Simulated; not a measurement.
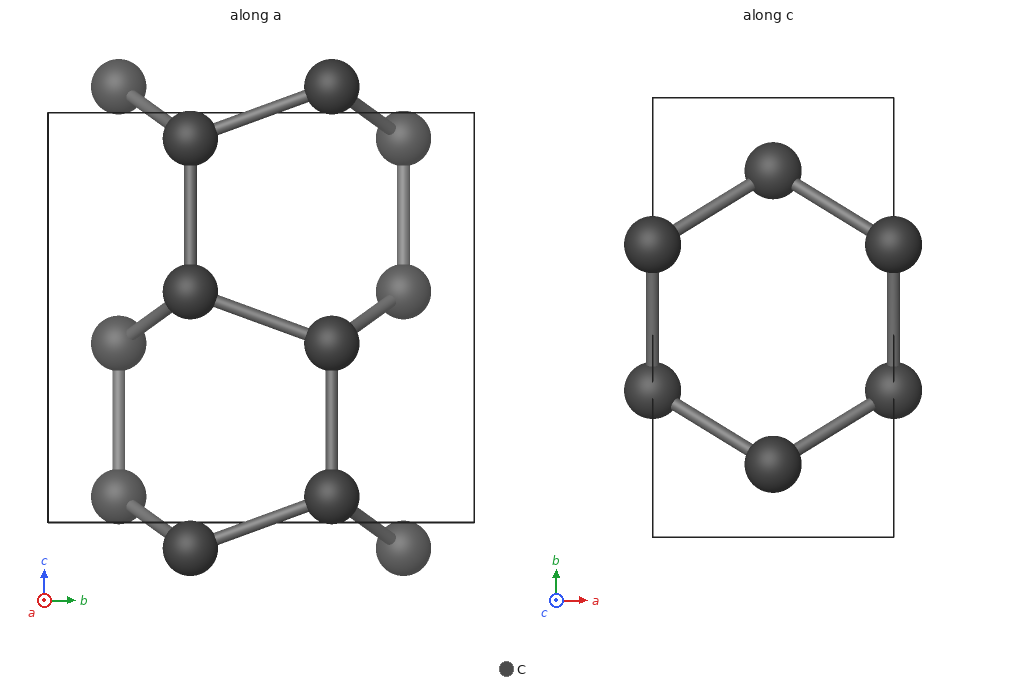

View along the a axis and along the c axis, drawn as a ball-and-stick model. Lines trace the edges of the conventional unit cell.

C, space group Cmcm (No. 63), a = 2.38 Å, b = 4.34 Å, c = 4.17 Å, α = 90.00°, β = 90.00°, γ = 90.00°.

Results below were computed with DFT, r2SCAN, plane waves, PAW; the settings were 500 eV cutoff, k-points about 0.25 Å⁻¹ apart, no spin polarisation.

### Is it conducting or gapped at this level?

An insulator at this level, with a gap of 3.04 eV, indirect; the smallest direct gap is 4.72 eV.

### Under what pressure is the structure?

The computed pressure is 26.3 GPa (compressed: it would expand). The stress isn't hydrostatic: its largest component is 72.9 GPa in size.

Its origin is a structure type filled with this element by a generator (whether the element takes this form wasn't checked). The cell was then strained or its atoms displaced on purpose. It was run through an electronic-structure code as a DFT input.

At this level of theory the cell isn't at rest (compressed, at 26 GPa), so its distances can differ from those at equilibrium, the more so the softer the solid.

Timing: the r2SCAN single point behind this (4 atoms in its input) took 4.6 s of wall time on 2 threads of Arm Neoverse V1. The command was `dft run input.yaml --threads 2 --pin off --max-ram 2211MiB --backend cpu --events-out ev --progress --plain --runs-dir out`. The host was shared with other jobs. The program was a development build.
